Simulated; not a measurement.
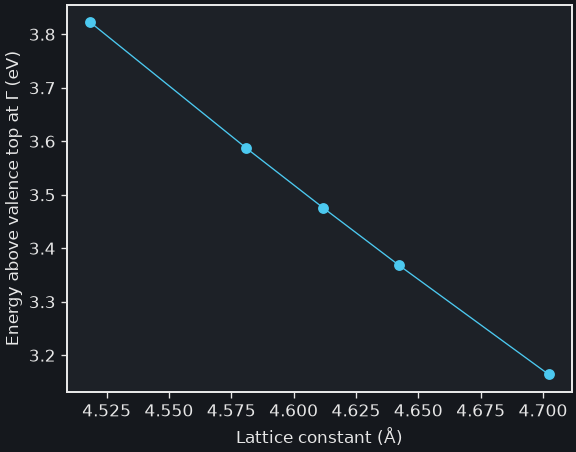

Lowest conduction level at Γ, counted from the valence-band top at Γ.

System: zincblende MgO, space group F-43m, 2 atoms in the primitive cell. The cell is scaled uniformly. Level of theory: PBE, all-electron LAPW, no spin polarisation, no spin-orbit coupling, 13×13×13 k mesh, Fermi-Dirac smearing of 0.08 eV.

How does this level move from a = 4.518 Å to a = 4.702 Å?

Answer. Γ falls by 0.66 eV.

What is the deformation potential dE/d ln V?

Answer. A straight line against ln V has a slope of −5.5 eV at Γ.

The values:
| cell | Γ (eV) | pressure (GPa) |
| --- | --- | --- |
| a = 4.518 Å | 3.82 | 8.0 |
| a = 4.581 Å | 3.59 | 2.5 |
| a = 4.612 Å | 3.48 | 0.1 |
| a = 4.642 Å | 3.37 | −2.1 |
| a = 4.702 Å | 3.16 | −5.8 |

LDA, GGA and most meta-GGA functionals understate gaps. The usual form of MgO is rocksalt.

Timing: 5 timed runs behind this (inputs of 2 atoms) took 15 to 20 s of wall time each (median 16 s), on one thread of Arm Neoverse V2. The hosts were shared, so the times are rough. The program was a development build.
